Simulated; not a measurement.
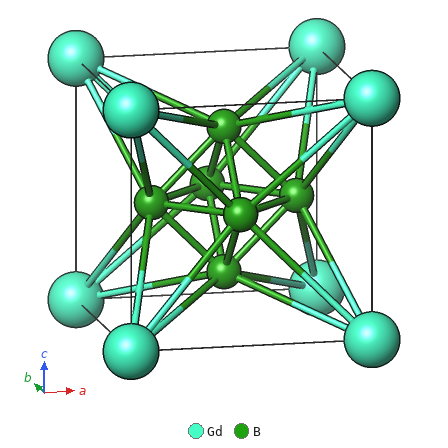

System: GdB₆, space group Pm-3m (No. 221) (cell built by us, not taken from a database). The picture shows the conventional cell.

Structure:
```
Gd B
1.0
     4.09554    0.00000    0.00000
     0.00000    4.09554    0.00000
     0.00000    0.00000    4.09554
Gd B
1 6
Cartesian
  0.0000 0.0000 0.0000
  0.8150 2.0478 2.0478
  3.2806 2.0478 2.0478
  2.0478 2.0478 0.8150
  2.0478 2.0478 3.2806
  2.0478 0.8150 2.0478
  2.0478 3.2806 2.0478
```

One of the inputs:
```
crystal:
  lattice:
    - [4.0955368896, 0.0, 0.0]
    - [0.0, 4.0955368896, 0.0]
    - [0.0, 0.0, 4.0955368896]
  atoms:
    - { symbol: Gd, position: [0.0, 0.0, 0.0], spin: 7.79 }
    - { symbol: B, position: [0.1989938321, 0.5, 0.5] }
    - { symbol: B, position: [0.8010061679, 0.5, 0.5] }
    - { symbol: B, position: [0.5, 0.5, 0.1989938321] }
    - { symbol: B, position: [0.5, 0.5, 0.8010061679] }
    - { symbol: B, position: [0.5, 0.1989938321, 0.5] }
    - { symbol: B, position: [0.5, 0.8010061679, 0.5] }
basis:
  ecutwfc: 500
  ecutrho_ratio: 4
kpoints:
  mp_grid: { grid: [6, 6, 6] }
hamiltonian:
  xc: r2scan
  dispersion: rvv10
  hubbard:
    sites:
      - { species: Gd, l: f, u_eff: 4.0, starting_ns: start.occupation_matrices }
    ns_hold: { iters: 6 }
scf:
  occupations: { method: gaussian, width: 0.05 }
  lower_state_search: "off"
output:
  forces: true
  stress: true
  eigenvalues: true
  populations: true
magnetization:
  spin_polarized: true
relax:
  f_tol: 0.01
  max_steps: 40
```

Command:
```bash
dft run input.yaml --threads 8 --pin off --max-ram 12288MiB --backend cpu --events-out ev --progress --plain --runs-dir out
```

Computed with an electronic-structure code: plane-wave density functional theory, PAW datasets, Gaussian smearing 0.05 eV: equation of state, the given zero-pressure cell scaled in volume with shape and atoms relaxed (as far as symmetry leaves them free). Level: r2SCAN with rVV10, collinear spin. Hubbard U_eff: Gd 4 eV. The state reached is ferromagnetic.

exact exchange fraction 0; fraction rule fixed; exchange screening 0 1/Å; wave cutoff 500 eV; k mesh 6×6×6.

V(given) is 9.81 Å³/atom.

Predict the energy above the given cell against V/V(given). The V/V(given) takes the values 0.96, 0.98, 1.00, 1.02, 1.04.

The energy above the given cell is 9.52 meV/atom at V/V(given) 0.96 and 8.36 meV/atom at 1.04; the lowest computed point is at V/V(given) 1.00 (0.00 meV/atom), and no other minimum shows. The bulk modulus is 182 GPa. The bulk modulus pressure slope is 3.53. The gap on the k mesh is 0 eV.

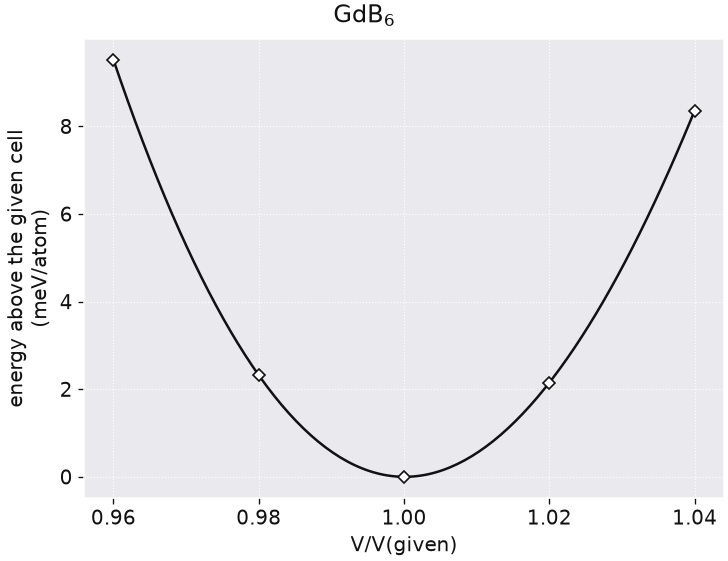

Note: filled bands differ between k-points; no spin-orbit coupling, which matters for these elements; state of the open shells carried from another run.

Timing: 5 of the runs behind this (inputs of 7 atoms) needed 6.8 to 9.7 s of wall time each (median 9.1 s), on 8 threads of Arm Neoverse V2. The hosts were shared, and the program was a development build.
